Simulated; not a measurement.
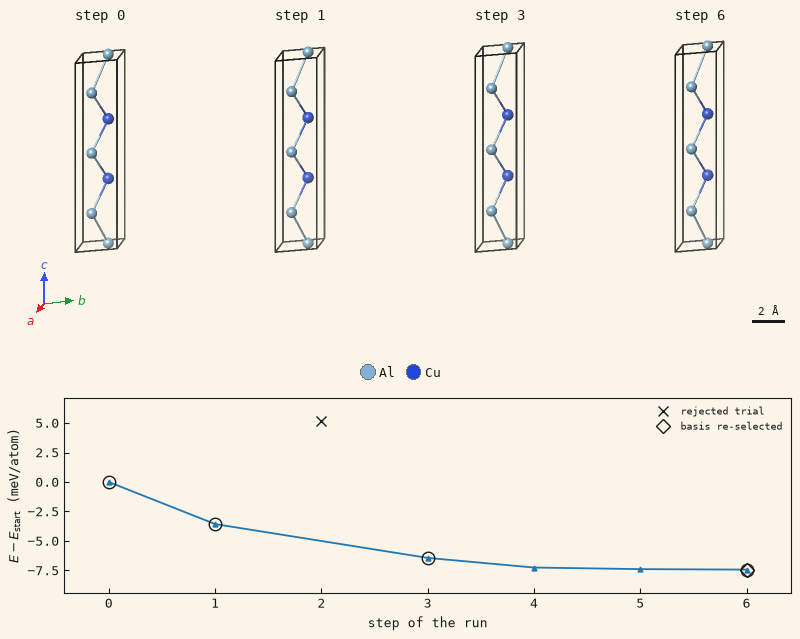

Frames of a relaxation of a crystal of Al2Cu (a generated structure, set up in P-6m2), marked on the history of the run. Style: ball-and-stick. Shown: the cell of the calculation, slightly off an axis.

Level of theory: DFT PBE, scalar-relativistic, plane waves, PAW. Set-up: plane-wave cutoff 420 eV; k-point mesh 18 × 18 × 4; occupations gaussian; smearing width 0.1 eV; no spin polarisation; cell and atoms relaxed; force threshold 0.01 eV/Å; at most 80 steps.

Describe the path.

The energy falls by 7.4 meV per atom in 4 accepted moves (6 points after the start). Largest force component: 0.12 eV/Å at the start, 0.0066 eV/Å at the end. Pressure: −0.25 GPa at the start and 0.00 GPa at the end. The line search rejected the trial step at point 2 of the run, counted from 0. The SCF was repeated once at an unchanged geometry on a basis and grid sized afresh for the cell, which shifted the energy by less than 0.05 meV per atom at most. The largest moves relative to the cell, 0.049 Å, are those of Al atoms. By element the largest moves are Al 0.049 Å, Cu 0.032 Å. The volume changes by −0.6 %, with a = b 2.865 → 2.795 Å (−2.4 %), c 12.500 → 13.050 Å (+4.4 %). Some distances before and after: Al–Al 2.808 → 2.906 Å, Cu–Cu 2.865 → 2.795 Å, Al–Al 2.865 → 2.795 Å, Al–Cu 2.602 → 2.632 Å. The space group stays P-6m2 (No. 187). Cost: 2.5 min on 1 thread of Intel(R) Xeon(R) Platinum 8488C (Sapphire Rapids) (shared host), peak memory 0.58 GiB. Energy changes below include the shifts from bases selected anew. From step 0 to 1: Al atoms move most (0.03 Å), volume −0.4 %, energy −3.6 meV per atom. From step 1 to 3: Al atoms move most (0.04 Å), volume +0.5 %, energy −2.9 meV per atom. From step 3 to 6: volume −0.8 %, energy −1.0 meV per atom.
